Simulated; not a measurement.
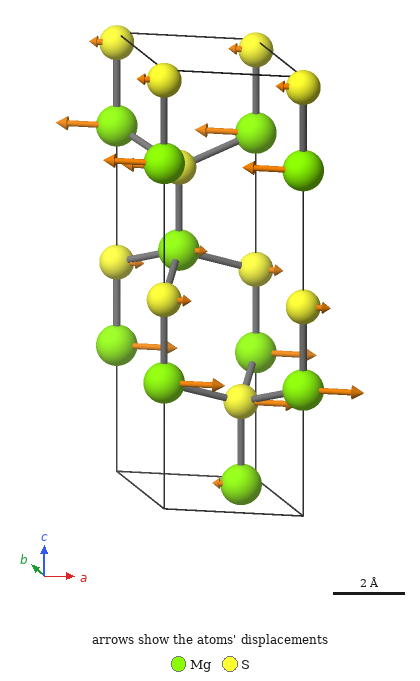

One vibrational mode of a crystal of MgS (a generated structure) at the zone centre. The orange arrows are the displacements of the atoms (eigenvector over the root of the mass), of arbitrary overall length and sign. A ball-and-stick model of the cell of the calculation, seen slightly off an axis.

Theory: DFT PBE+D3(BJ), scalar-relativistic, plane waves, PAW.

Input file:
```yaml
crystal:
  lattice:
    - [3.9912710906, 0.0, 0.0]
    - [-1.9956355453, 3.4565421579, 0.0]
    - [0.0, 0.0, 12.9121163819]
  atoms:
    - { symbol: Mg, position: [0.6666666667, 0.3333333333, 0.0382310461] }
    - { symbol: Mg, position: [0.0, 0.0, 0.2873433948] }
    - { symbol: Mg, position: [0.0, 0.0, 0.7873433948] }
    - { symbol: Mg, position: [0.3333333333, 0.6666666667, 0.5382310461] }
    - { symbol: S, position: [0.6666666667, 0.3333333333, 0.2268672839] }
    - { symbol: S, position: [0.0, 0.0, 0.9765223153] }
    - { symbol: S, position: [0.0, 0.0, 0.4765223153] }
    - { symbol: S, position: [0.3333333333, 0.6666666667, 0.7268672839] }
basis:
  ecutwfc: 420
kpoints:
  mp_grid: { grid: [6, 6, 2] }
hamiltonian:
  xc: pbe
  dispersion: d3bj
scf:
  occupations: { method: fixed }
output:
  eigenvalues: true
phonons:
  method: dfpt
  dielectric: true
  rigid_motions: translations
  eigenvectors: true
  qmesh: [2, 2, 1]
  temperatures: { t_max: 1000, t_step: 100 }
  qpath:
    path:
      - [[0.0, 0.0, 0.0], [0.5, 0.0, 0.0], [0.33333333, 0.33333333, 0.0], [0.0, 0.0, 0.0], [0.0, 0.0, 0.5], [0.5, 0.0, 0.5], [0.33333333, 0.33333333, 0.5], [0.0, 0.0, 0.5]]
      - [[0.5, 0.0, 0.5], [0.5, 0.0, 0.0]]
      - [[0.33333333, 0.33333333, 0.5], [0.33333333, 0.33333333, 0.0]]
    npoints: 8
```

Command:
```bash
dft run input.yaml --threads 1 --pin off --max-ram 2560MiB --backend cpu --events-out ev --progress --plain --runs-dir out
```

Frequencies are those without the non-analytic (LO–TO) term.

> What mode is this, and where does it lie in the spectrum?

This is the E₂ mode (doubly degenerate; one member of the set is drawn) at 63 cm⁻¹, optical level 2 of 12, counted from below (close levels taken together), Raman-active by symmetry. All motion is along a; atoms of one kind move against one another, with no net shift of any sublattice; the Mg–S bond lengths don't change to first order, so for these it is a bending, tilting or sliding motion; the kinetic energy is shared as S 56 %, Mg 44 %.

Time and hardware: the PBE+D3(BJ) phonon run behind this took 20 min of wall time on one thread of Intel Xeon at 2.5 GHz (Skylake/Cascade Lake), with a peak memory of 1.2 GiB. The host was shared, so the time is rough. The program was a development build.
